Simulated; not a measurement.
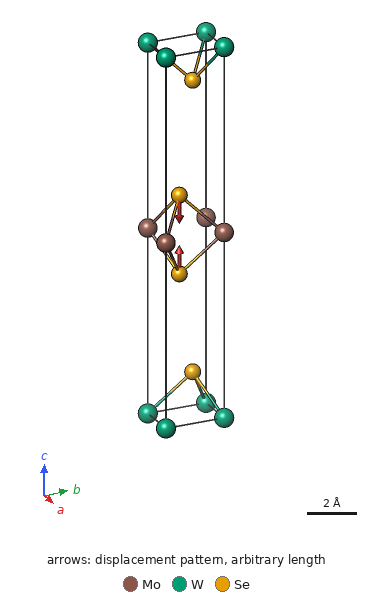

One vibrational mode of a crystal of MoWSe₄ (a generated structure) at the zone centre. The red arrows are the displacements of the atoms (eigenvector over the root of the mass), of arbitrary overall length and sign. A ball-and-stick model of the cell of the calculation, seen slightly off an axis.

All numbers below come from an electronic-structure code, DFT PBE, scalar-relativistic, plane waves, PAW.

Input
```yaml
crystal:
  lattice:
    - [3.3205508657, 0.0, 0.0]
    - [-1.6602754328, 2.8756814043, 0.0]
    - [0.0, 0.0, 15.7223423191]
  atoms:
    - { symbol: Mo, position: [0.0, 0.0, 0.5] }
    - { symbol: W, position: [0.0, 0.0, 0.0] }
    - { symbol: Se, position: [0.3333333333, 0.6666666667, 0.1067414159] }
    - { symbol: Se, position: [0.6666666667, 0.3333333333, 0.3938613917] }
    - { symbol: Se, position: [0.6666666667, 0.3333333333, 0.6061386083] }
    - { symbol: Se, position: [0.3333333333, 0.6666666667, 0.8932585841] }
basis:
  ecutwfc: 420
kpoints:
  mp_grid: { grid: [12, 12, 2] }
hamiltonian:
  xc: pbe
scf:
  occupations: { method: fixed }
output:
  eigenvalues: true
phonons:
  method: dfpt
  dielectric: true
  rigid_motions: translations
  eigenvectors: true
```

Command:
```bash
dft run input.yaml --threads 1 --pin off --max-ram 2560MiB --backend cpu --events-out ev --progress --plain --runs-dir out
```

Frequencies are those without the non-analytic (LO–TO) term.

Q: Describe the mode and give its frequency.

A: This is the A₁′ mode at 29.1 meV, optical level 5 of 10, counted from below, Raman-active by symmetry. The Mo and W atoms stay at rest; the Se (2h) atoms hardly move; all motion is along c; atoms of one kind move against one another, with no net shift of their sublattice.

Limits of the set-up: layers or molecules are held without a dispersion correction, so any spacing between them is unreliable.
